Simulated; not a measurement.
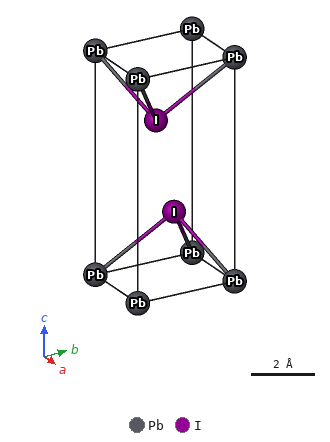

*The input geometry (ball-and-stick view of the cell of the calculation, seen slightly off an axis). An atom can appear more than once, as a periodic image.*

Near neighbours in the periodic cell (some may lie outside the picture): Pb has 6 I at 3.25 Å; I has 3 Pb at 3.25 Å.

Run report: PbI$_{2}$, band-structure calculation

The run: band-structure calculation of PbI$_{2}$ (P-3m1, 3 atoms in the cell). Method and program: DFT, r2SCAN, plane waves, PAW, no spin polarisation.

The structure was built on a prototype by a generator. The geometry comes from this level: r2scan-rvv10 (a point of a series of strains). It belongs to a series of runs on one base structure; here: uniaxial_z strain +4.0%.

## What the program printed
```
scf.n_extra_bands = 4 over 24 filled bands (N_el = 48.0): the run solves 28 bands
Engine: dft, aarch64-unknown-linux-gnu
Pseudopotentials: kind: paw
Pseudopotential: Pb, paw, valence charge 14, recommended cutoff 500 eV (meta_gga), Pb.paw
Pseudopotential: I, paw, valence charge 17, recommended cutoff 500 eV (meta_gga), I.paw
Functional definition: r2SCAN
  parameter k0 = 0.174
  parameter k1 = 0.065
  parameter a1 = 4.9479
  exchange = r2scan_x(k0 = k0, k1 = k1, a1 = a1)
  correlation = r2scan_c
Crystal: 3 atoms, lattice volume = 132.223 Å³
Basis set: ecut = 500 eV, 3381 PW (Γ), exchange–correlation on 144×144×216 points (64 copies of the dense FFT grid, shifted against one another)
Bands: 28, of which v1, the nominal top of the filled ones, is band 24 counted from 1 (23 counted from 0)
Symmetry: 12 space group operations
Space group: P-3m1 (ITA 164), of the structure as read, at distance tolerance 5.1e-5 Å
k-points: 24 of 144
Non-local potential: Pb, projectors of the file, l = 0: 2, l = 1: 2, l = 2: 2, l = 3: 2
Non-local potential: I, projectors of the file, l = 0: 2, l = 1: 2, l = 2: 2, l = 3: 2
PAW form: soft (Blöchl's): semilocal exchange-correlation on the pseudo side does not see the compensation charge
PAW frozen core: Pb, regenerated for the run's functional (the file was generated under x = pbe(κ = 0.804, μ = 0.2195149727645171), c = pbe(β = 0.06672455060314922))
PAW frozen core: I, regenerated for the run's functional (the file was generated under x = pbe(κ = 0.804, μ = 0.2195149727645171), c = pbe(β = 0.06672455060314922))
PAW one-centre angular grid: Pb, 590 points (default); XC on 160 Gauss nodes
PAW one-centre angular grid: I, 590 points (default); XC on 160 Gauss nodes
Initial density: superposition of atomic densities (neutral atoms: chi_scale 0, normalization atom), corrected by the library's trained network
Initial wavefunctions: pseudopotential atomic-orbital guess
Functional: x = r2scan, c = r2scan; τ floored in thin density (d = 2e-4 eV/Å³)
SCF iter   1: F=—  HF=-26979.197867 eV  |F-HF|=—  |Δ(HF+E_count)|=         —  Δρ=3.61e-3  dr2=1.62e-2  dr2_τ=2.57e-3  ethr=1.77e-3  ⟨swp⟩=5.1  Hψ=2646  notcnv=0  defer=38
preconditioner: auto → Resta (q_TF=auto, 2.304 Å⁻¹)  ε∞=2.6  [insulator: Δε(μ)=2.756 eV  Ē_g=13.469 eV  n_scr=22 (ndim 8)  ℏωp=17.1 eV  f_vac=0.152  ε∞_Penn≈2.6]
SCF iter   2: F=—  HF=-26979.199402 eV  |F-HF|=—  |Δ(HF+E_count)|=   1.53e-3  Δρ=1.54e-3  dr2=3.18e-3  dr2_τ=9.04e-5  ethr=3.38e-5  ⟨swp⟩=2.8  Hψ=1276  notcnv=0  defer=46
SCF iter   3: F=—  HF=-26979.199271 eV  |F-HF|=—  |Δ(HF+E_count)|=   1.31e-4  Δρ=3.70e-4  dr2=1.98e-4  dr2_τ=1.38e-5  ethr=6.63e-6  ⟨swp⟩=2.2  Hψ=1305  notcnv=0  defer=45
SCF iter   4: F=—  HF=-26979.199317 eV  |F-HF|=—  |Δ(HF+E_count)|=   4.62e-5  Δρ=1.52e-4  dr2=2.79e-5  dr2_τ=9.24e-7  ethr=4.12e-7  ⟨swp⟩=3.0  Hψ=1399  notcnv=0  defer=45
SCF iter   5: F=—  HF=-26979.199336 eV  |F-HF|=—  |Δ(HF+E_count)|=   1.90e-5  Δρ=4.49e-5  dr2=2.82e-6  dr2_τ=1.15e-7  ethr=5.82e-8  ⟨swp⟩=3.0  Hψ=1253  notcnv=0  defer=29
SCF iter   6: F=—  HF=-26979.199338 eV  |F-HF|=—  |Δ(HF+E_count)|=   1.41e-6  Δρ=1.15e-5  dr2=1.55e-7  dr2_τ=8.41e-9  ethr=5.88e-9  ⟨swp⟩=3.0  Hψ=1345  notcnv=0  defer=30
SCF iter   7: F=-26979.199338 eV  HF=-26979.199338 eV  |F-HF|=1.53e-8  |Δ(HF+E_count)|=   1.36e-7  Δρ=2.79e-6  dr2=1.11e-8  dr2_τ=4.11e-10  ethr=2.08e-10  ⟨swp⟩=15.3  Hψ=6021  notcnv=0
SCF 1 converged in 7 iterations: F = -26979.199338 eV  dr2 = 1.11e-8
  greatest PAW one-centre occupation: 0.999 electrons in one spin orbital (limit 2), on the I atom at site 2 (counted from 0), in its partial waves of l = 2
```

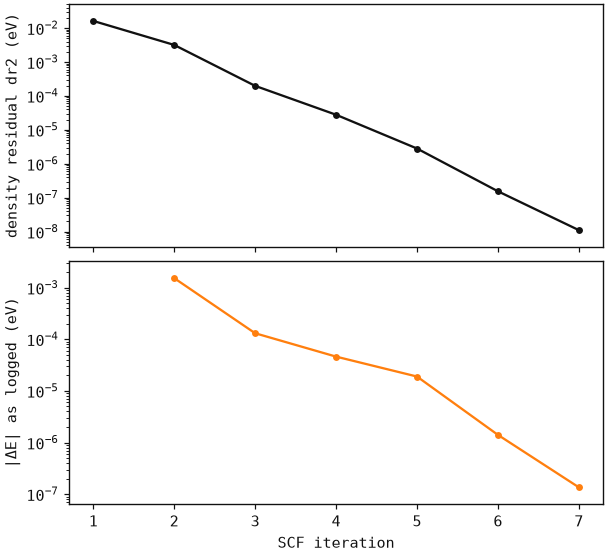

*Convergence of the self-consistent field: density residual dr2 and size of the energy change against the SCF iteration.*

The residual falls at every step.

```
NSCF: frozen V_eff on 6 k-points
SCF converged after 7 iterations
Free energy (F): -26979.199338 eV
Harris-Foulkes:  -26979.199338 eV  (|F-HF|=1.53e-8)
Internal energy: -26979.199338 eV  (E = F + TS)
E sigma→0 (E₀):  -26979.199338 eV
Fermi energy:    4.205318 eV
--- Per-component energies (eV) ---
  E_band       = -937.644114
  E_kinetic    = 662.225587
  E_local      = -5707.135338  (includes V_loc(G=0)·N_el)
  E_nonlocal   = 169.117535
  E_hartree    = 2763.701224
  E_xc         = -450.055580
  E_vxc        = -424.117169  (∫ρ·V_xc dr)
  E_paw        = -20107.446378  (= ΣΔE_a)
  E_vpaw       = -1192.125864  (= ΣTr[D̂ρ^β])
  E_aug_tail   = -0.000039  (compensation charges beyond the density's cutoff)
  E_vtau       = 26.987659  (kinetic-family band-sum trace: ∫τ·v_τ [+ j·A + Jᵃ·Aᵃ] dr)
  E_ewald      = -4310.717958
  E_core_change = 1.111608  (= ΣΔE_core)
  E_smearing   = -0.000000  (= −TS)
  E_closure    = -0.000000  (closes the sum)
  Σ components = -26979.199338   (vs F -26979.199338, Δ=0.00e0)
--- Forces (eV/Å), atoms counted from 1 ---
  atom   1  Pb     0.00000000    -0.00000000     0.00000000
  atom   2  I     -0.00000000    -0.00000000    -0.00495473
  atom   3  I     -0.00000000     0.00000000     0.00495473
  max |Σ_I F_I| component: 4.63e-18 eV/Å
--- Stress (GPa, compression-positive) ---
        0.420899       0.000000      -0.000000
        0.000000       0.420899      -0.000000
       -0.000000      -0.000000       0.088368
  P = ⅓ Tr σ = 0.3101 GPa (3.101 kbar)
--- Band table (eV; the first three rows and the last of 24) ---
  k-point 0: bands = ["-40.4826", "-40.4826", "-40.4824", "-40.4824", "-40.4820", "-40.4819", "-40.4769", "-40.4769", "-40.4769", "-40.4769", "-12.4817", "-12.4817", "-12.4674", "-12.4617", "-12.4617", "-8.1916", "-7.5266", "-2.7091", "3.2601", "3.2705", "3.2705", "3.3909", "3.4008", "3.4008", "7.1615", "7.9399", "7.9399", "11.0651"]
  k-point 1: bands = ["-40.4826", "-40.4826", "-40.4824", "-40.4824", "-40.4819", "-40.4819", "-40.4769", "-40.4769", "-40.4768", "-40.4768", "-12.4817", "-12.4817", "-12.4673", "-12.4617", "-12.4617", "-8.1423", "-7.5967", "-2.6363", "2.6900", "3.2147", "3.2147", "3.4689", "3.4689", "3.9439", "7.0648", "7.8796", "7.8796", "11.2757"]
  k-point 2: bands = ["-40.4825", "-40.4825", "-40.4824", "-40.4824", "-40.4819", "-40.4819", "-40.4769", "-40.4769", "-40.4768", "-40.4768", "-12.4817", "-12.4817", "-12.4673", "-12.4617", "-12.4617", "-8.0772", "-7.6823", "-2.5616", "2.4138", "3.1798", "3.1798", "3.5161", "3.5161", "4.2053", "6.9674", "7.8212", "7.8212", "11.2701"]
  k-point 23: bands = ["-40.4826", "-40.4825", "-40.4825", "-40.4825", "-40.4818", "-40.4818", "-40.4767", "-40.4767", "-40.4767", "-40.4767", "-12.4974", "-12.4974", "-12.4614", "-12.4614", "-12.4548", "-7.3935", "-7.3935", "-3.2864", "1.3977", "1.3977", "1.6845", "3.3578", "3.3578", "4.0755", "7.9772", "7.9772", "8.7913", "11.7567"]
```

## File bands.tsv
```
# k_distance	band_0	band_1	band_2	band_3	band_4	band_5	band_6	band_7	band_8	band_9	band_10	band_11	band_12	band_13	band_14	band_15	band_16	band_17	band_18	band_19	band_20	band_21	band_22	band_23	band_24	band_25	band_26	band_27
# fermi_ev = 4.205318
# lock_threshold_ev = 1e-6
# [0, 0, 0] at k_distance = 0.000000
# [0.5, 0, 0] at k_distance = 0.794815
# [0.3333333333, 0.3333333333, 0] at k_distance = 1.253701
# [0, 0, 0.5] at k_distance = 2.266632
# [0.5, 0, 0.5] at k_distance = 3.061447
# [0.3333333333, 0.3333333333, 0.5] at k_distance = 3.520333
# levels_relative_to = fermi_ev
# free_energy_ev = -26979.199338
# largest_residual_norms_ev = 8.404e-4 9.346e-4 9.214e-4 8.677e-4 9.760e-4 1.047e-3 7.768e-4 1.007e-3 7.821e-4 1.034e-3 1.043e-3 1.221e-3 8.551e-4 9.841e-4 1.135e-3 9.585e-4 1.045e-3 1.237e-3 1.431e-3 1.339e-3 2.079e-3 1.255e-3 1.693e-3 1.495e-3 9.233e-4 1.623e-3 2.438e-3 2.053e-3
0.000000	-44.687923	-44.687923	-44.687689	-44.687689	-44.687284	-44.687193	-44.682181	-44.682181	-44.682179	-44.682179	-16.686992	-16.686992	-16.672673	-16.667012	-16.667012	-12.396925	-11.731949	-6.914425	-0.945199	-0.934786	-0.934786	-0.814450	-0.804520	-0.804520	2.956226	3.734572	3.734572	6.859775
0.794815	-44.687936	-44.687935	-44.687788	-44.687679	-44.687148	-44.687120	-44.682178	-44.682142	-44.681989	-44.681964	-16.724735	-16.677595	-16.676754	-16.658722	-16.658707	-11.755265	-11.565337	-7.418029	-2.908024	-2.255742	-1.920478	-1.419503	-0.769015	-0.419212	3.342052	4.103455	4.912370	5.659540
1.253701	-44.688002	-44.687835	-44.687835	-44.687684	-44.687120	-44.687120	-44.682086	-44.682052	-44.682052	-44.682032	-16.702649	-16.702649	-16.666731	-16.666731	-16.660164	-11.600876	-11.600876	-7.501838	-2.464106	-2.464106	-2.281133	-1.463521	-1.463521	-0.557655	4.521395	4.521395	4.923979	7.014151
2.266632	-44.687850	-44.687850	-44.687752	-44.687752	-44.687238	-44.687236	-44.682203	-44.682203	-44.682151	-44.682151	-16.686987	-16.686987	-16.672636	-16.667014	-16.667014	-12.282509	-11.887589	-6.766916	-1.791556	-1.025486	-1.025486	-0.689218	-0.689218	0.000000	2.762100	3.615838	3.615838	7.064775
3.061447	-44.687885	-44.687868	-44.687862	-44.687754	-44.687124	-44.687111	-44.682169	-44.682157	-44.681984	-44.681969	-16.724908	-16.677610	-16.676775	-16.658722	-16.658678	-11.706224	-11.611750	-7.439454	-3.214313	-1.773956	-1.740791	-1.171546	-1.010679	-0.751759	3.609214	4.114887	4.425901	6.207264
3.520333	-44.687878	-44.687850	-44.687850	-44.687804	-44.687101	-44.687101	-44.682060	-44.682052	-44.682050	-44.682050	-16.702730	-16.702730	-16.666734	-16.666734	-16.660139	-11.598849	-11.598849	-7.491753	-2.807635	-2.807635	-2.520852	-0.847506	-0.847506	-0.129777	3.771908	3.771908	4.586007	7.551366
```

## File rho_z.tsv
```
# z_ang	rho[e/angstrom^3]
# format = dft-planar-average/11
# lattice	4.564081750	0.000000000	0.000000000
# lattice	-2.282040875	3.952610741	0.000000000
# lattice	0.000000000	0.000000000	7.329412498
# sites	3
# site	82	0.000000000	0.000000000	0.000000000
# site	53	0.000000000	2.635073827	1.895611215
# site	53	2.282040875	1.317536914	5.433801283
0.000000	6.419415e-1
0.135730	6.119252e-1
0.271460	5.338954e-1
0.407190	4.347716e-1
0.542919	3.400797e-1
0.678649	2.672203e-1
0.814379	2.242598e-1
0.950109	2.105643e-1
1.085839	2.192619e-1
1.221569	2.538434e-1
1.357299	3.476539e-1
1.493028	5.163048e-1
1.628758	7.131303e-1
1.764488	8.643210e-1
1.900218	9.150405e-1
2.035948	8.479340e-1
2.171678	6.840834e-1
2.307408	4.797894e-1
2.443137	3.060767e-1
2.578867	2.029523e-1
2.714597	1.494380e-1
2.850327	1.110077e-1
2.986057	8.030122e-2
3.121787	5.750115e-2
3.257517	4.144893e-2
3.393247	3.102214e-2
3.528976	2.517523e-2
3.664706	2.331741e-2
3.800436	2.517523e-2
3.936166	3.102214e-2
4.071896	4.144893e-2
4.207626	5.750115e-2
4.343356	8.030122e-2
4.479085	1.110077e-1
4.614815	1.494380e-1
4.750545	2.029523e-1
4.886275	3.060767e-1
5.022005	4.797894e-1
5.157735	6.840834e-1
5.293465	8.479340e-1
5.429194	9.150405e-1
5.564924	8.643210e-1
5.700654	7.131303e-1
5.836384	5.163048e-1
5.972114	3.476539e-1
6.107844	2.538434e-1
6.243574	2.192619e-1
6.379303	2.105643e-1
6.515033	2.242598e-1
6.650763	2.672203e-1
6.786493	3.400797e-1
6.922223	4.347716e-1
7.057953	5.338954e-1
7.193683	6.119252e-1
```

## File v_z.tsv
```
# z_ang	v_es[eV]	v_tot[eV]
# format = dft-planar-average/11
# xc	r2scan
# density_cutoff_ev	2000
# datasets	Pb=:simpson_from_first_knot:soft:shift=0	I=:simpson_from_first_knot:soft:shift=0
# lattice	4.564081750	0.000000000	0.000000000
# lattice	-2.282040875	3.952610741	0.000000000
# lattice	0.000000000	0.000000000	7.329412498
# sites	3
# site	82	0.000000000	0.000000000	0.000000000
# site	53	0.000000000	2.635073827	1.895611215
# site	53	2.282040875	1.317536914	5.433801283
0.000000	-2.346691e-1	-1.032983e1
0.135730	-1.667603e-1	-1.027941e1
0.271460	6.576519e-2	-9.991037e0
0.407190	5.373583e-1	-9.371404e0
0.542919	1.309795e0	-8.389272e0
0.678649	2.359330e0	-7.141687e0
0.814379	3.425099e0	-5.930516e0
0.950109	4.083017e0	-5.190812e0
1.085839	4.162744e0	-5.144566e0
1.221569	3.987300e0	-5.425527e0
1.357299	3.982304e0	-5.592800e0
1.493028	4.229512e0	-5.493567e0
1.628758	4.638652e0	-5.179983e0
1.764488	5.049487e0	-4.800403e0
1.900218	5.301631e0	-4.481799e0
2.035948	5.339681e0	-4.290039e0
2.171678	5.257022e0	-4.118773e0
2.307408	5.242053e0	-3.795773e0
2.443137	5.477319e0	-3.091824e0
2.578867	6.063601e0	-1.911046e0
2.714597	6.972734e0	-3.703508e-1
2.850327	8.016959e0	1.299897e0
2.986057	8.917901e0	2.807572e0
3.121787	9.521145e0	3.977964e0
3.257517	9.892087e0	4.837261e0
3.393247	1.012150e1	5.510402e0
3.528976	1.024563e1	6.019395e0
3.664706	1.028525e1	6.230540e0
3.800436	1.024563e1	6.019395e0
3.936166	1.012150e1	5.510402e0
4.071896	9.892087e0	4.837261e0
4.207626	9.521145e0	3.977964e0
4.343356	8.917901e0	2.807572e0
4.479085	8.016959e0	1.299897e0
4.614815	6.972734e0	-3.703508e-1
4.750545	6.063601e0	-1.911046e0
4.886275	5.477319e0	-3.091824e0
5.022005	5.242053e0	-3.795773e0
5.157735	5.257022e0	-4.118773e0
5.293465	5.339681e0	-4.290039e0
5.429194	5.301631e0	-4.481799e0
5.564924	5.049487e0	-4.800403e0
5.700654	4.638652e0	-5.179983e0
5.836384	4.229512e0	-5.493567e0
5.972114	3.982304e0	-5.592800e0
6.107844	3.987300e0	-5.425527e0
6.243574	4.162744e0	-5.144566e0
6.379303	4.083017e0	-5.190812e0
6.515033	3.425099e0	-5.930516e0
6.650763	2.359330e0	-7.141687e0
6.786493	1.309795e0	-8.389272e0
6.922223	5.373583e-1	-9.371404e0
7.057953	6.576519e-2	-9.991037e0
7.193683	-1.667603e-1	-1.027941e1
```

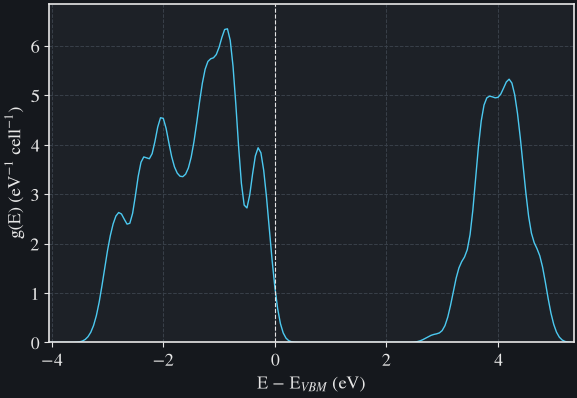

*Density of states (the curve is built from the levels of the k mesh with Gaussians 0.3 eV wide, which also blur the band edges), with energies from the valence-band top.*

There is a gap of 2.76 eV on the k-point mesh. Small ripples come from the finite k-point mesh.

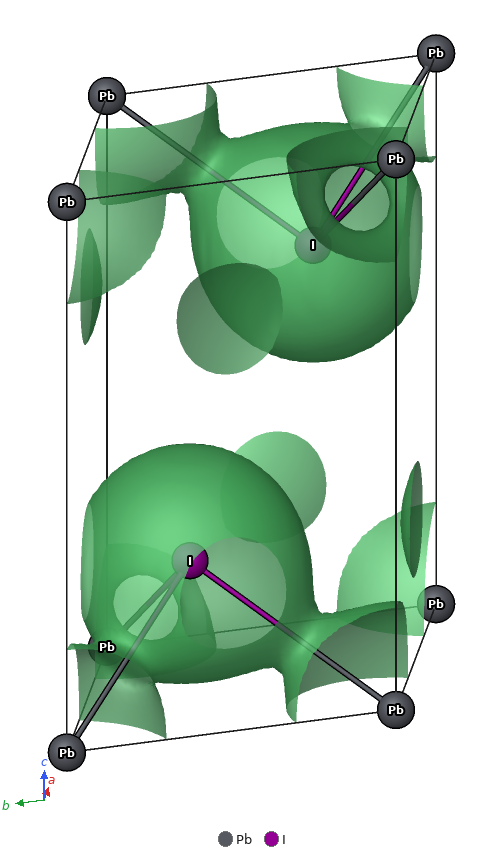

*Isosurface of the valence pseudo-density at 0.15 e/Å³ (green), seen at an oblique angle. Sticks mark near contacts. The outline is the cell set on symmetry axes.*

At this value the density is joined into sheets; it holds about 90 % of the electrons treated as valence (semicore included). On the grid the lowest density along these lines, outside the cores, is 0.19 e/Å³ (Pb–I, 3.25 Å). The plotted fields are those of the smooth pseudo-waves, so they aren't physical inside the PAW spheres.

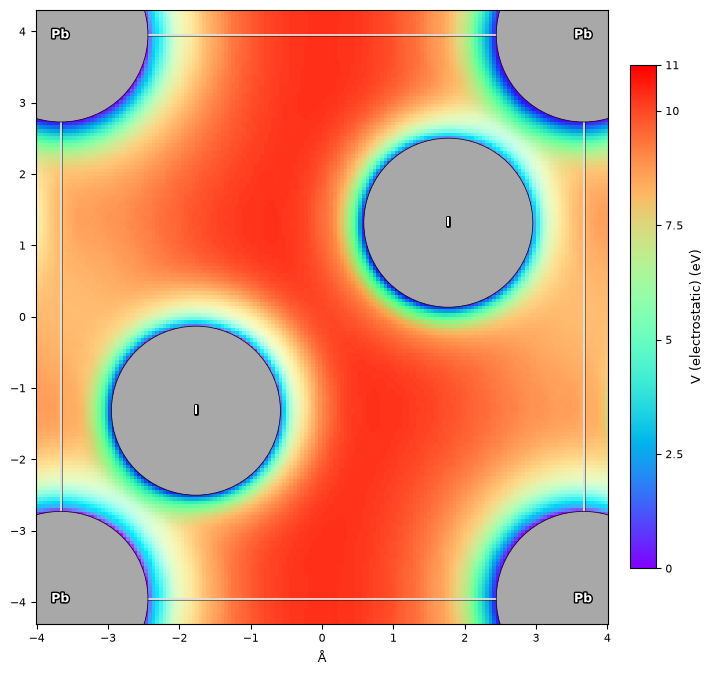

*Electrostatic potential (local pseudopotential plus Hartree) felt by an electron on the (110) plane of the conventional cell. Grey discs, where drawn, cover atomic cores.*

Atoms in the plane: Pb and I. Outside the cores the potential energy rises away from the atoms and is highest about 3.1 Å from the nearest atoms; outside the discs it spans about 10 eV, and its zero is arbitrary.

The run was set up as follows.

## Input
```yaml
crystal:
  lattice:
    - [4.5640817504, 0.0, 0.0]
    - [-2.2820408752, 3.9526107408, 0.0]
    - [0.0, 0.0, 7.329412498]
  atoms:
    - { symbol: Pb, position: [0.0, 0.0, 0.0] }
    - { symbol: I, position: [0.3333333333, 0.6666666667, 0.2586307178] }
    - { symbol: I, position: [0.6666666667, 0.3333333333, 0.7413692822] }
kpoints:
  mp_grid: { grid: [6, 6, 4] }
  band_path:
    path:
      - [0.0, 0.0, 0.0]
      - [0.5, 0.0, 0.0]
      - [0.3333333333, 0.3333333333, 0.0]
      - [0.0, 0.0, 0.5]
      - [0.5, 0.0, 0.5]
      - [0.3333333333, 0.3333333333, 0.5]
    npoints: 1
hamiltonian:
  xc: r2scan
scf:
  occupations: { method: fixed }
  n_extra_bands: 4
output:
  forces: true
  stress: true
  eigenvalues: true
  write_density: true
  write_potential: true
  elf: true
  volumetric_format: npy
```

Launch command:
```bash
dft run input.yaml --threads 4 --pin off --max-ram 4608MiB --backend cpu --events-out ev --progress --plain --runs-dir out
```

## Summary

| quantity | value |
| --- | --- |
| outcome | converged |
| space group (tolerance 0.01 Å) | P-3m1 (164) |
| electrons treated | 48 |
| free energy | −26979.1993 eV |
| Fermi energy | 4.205 eV |
| gap on the k-point mesh | 2.76 eV |
| pressure | 0.31 GPa |
| largest force (length of the vector) | 0.005 eV/Å |
| hardware | 4 threads of Arm Neoverse V2, 24 GiB of memory available, shared host |
| wall time | 3.5 s (CPU time 13 s) |
| peak memory | 0.75 GiB |

## Notes

Spin–orbit coupling is left out, which matters for Pb.
